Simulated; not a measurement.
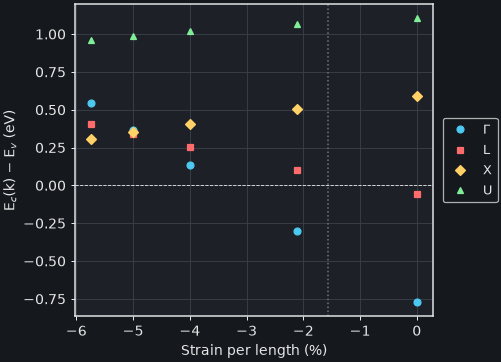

Lowest conduction level at each named k point, counted from the valence-band top at Γ. A negative value at Γ means that the s-like level, then filled, lies under the p-like triplet: the bands are inverted and there is no gap. The names follow the standardised cell of this lattice; in reduced coordinates of the cell that was run, L is (0, 0, 0.5), X is (−0.5, −0.5, 0) and U is (−0.375, −0.375, 0.25). One run is left out (dotted line).

System: zincblende SnGe, space group F-43m, 2 atoms in the primitive cell, relaxed with r2SCAN; unstrained, cubic a = 6.131 Å. All lengths are scaled by the strain listed; symmetry fixes the atoms. Points keep the names and reduced coordinates of the unstrained primitive cell. Method: PBE, built-in PAW set, no spin polarisation, no spin-orbit coupling, 8×8×8 k mesh, 420 eV cutoff, Fermi-Dirac smearing of 0.02 eV.

```csv
strain,Γ (eV),L (eV),X (eV),U (eV)
−5.74 %,0.54,0.41,0.31,0.96
−5 %,0.37,0.34,0.35,0.99
−4 %,0.13,0.25,0.41,1.02
−2.11 %,−0.30,0.10,0.50,1.07
0 %,−0.77,−0.05,0.59,1.11
```

**Fill in the row for −1.56 %.**

Fits through the other points give −0.42 eV at Γ, 0.06 eV at L, 0.52 eV at X and 1.07 eV at U (straight lines). The run itself gives −0.43, 0.06, 0.53 and 1.08 eV, within 0.01 eV of the estimates.

Spin-orbit coupling is left out, which matters for Sn and Ge. The cell was built by a generator and needn't be a form met in nature. LDA, GGA and most meta-GGA functionals understate gaps. Semilocal functionals understate gaps, so an inversion may be the functional's error.

Run times: 6 timed runs behind this (PBE single point; inputs of 2 atoms) took 0.61 to 2.4 s of wall time each (median 1.7 s), on 2 to 4 threads (processor not recorded). The program was a development build.
